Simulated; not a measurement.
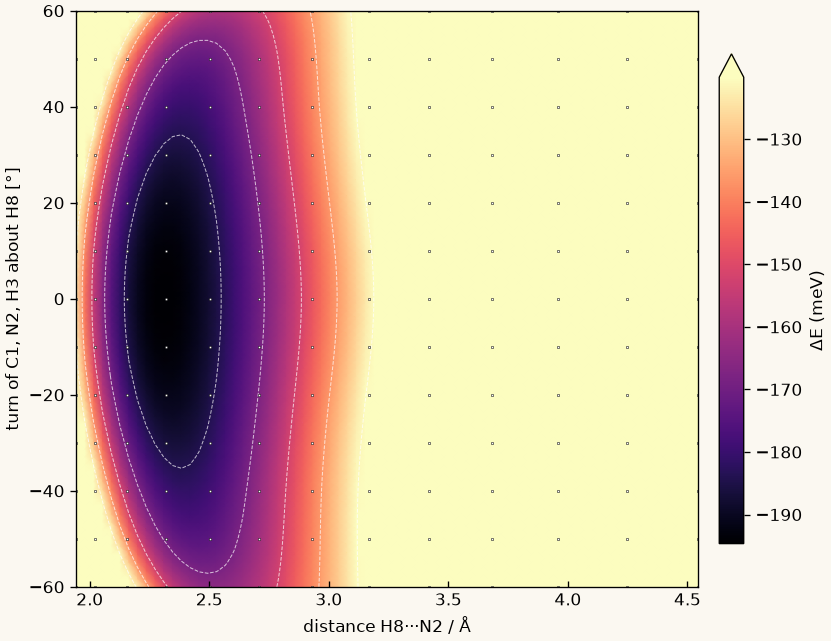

The pair CHN···CHF₃. The turn is about an axis along (−0.94, 0.33, 0.05) in the frame of the relaxed pair, normal to the line between the partners. First axis: distance H8···N2. Second axis: turn of C1, N2, H3 about H8. The scan uses a 13 × 13 grid. Points are written as (first, second). All energies are given in meV relative to the two partners far apart, frozen as in the relaxed pair, each in its own basis (no counterpoise correction). All numbers below come from RKS PBE0-D4/def2-SVPD.

Drawn: a smooth colour map with a few white contour lines, dots at the grid points, one colour for all values above the top of the scale. Between grid points the surface is interpolated.

Where is the minimum, and how stiff is the well along each coordinate?

The interpolated minimum is at distance H8···N2 ≈ 2.318 Å, turn of C1, N2, H3 about H8 ≈ 0°. The curvatures there are about 0.53 eV/Å² and 0.055 eV/rad², with a cross term of about 0 eV/(Å·rad). Round the minimum the two coordinates are nearly uncoupled.

Cost: the run behind this (8 atoms in its input) took 9.6 min (wall time) on one thread of Intel Xeon 6975P-C (Granite Rapids). Launch command: `dft run input.yaml --threads 1 --pin off --max-ram 2560MiB --backend cpu --events-out ev --progress --plain --runs-dir out`. The host was shared with other jobs. The program was a development build.
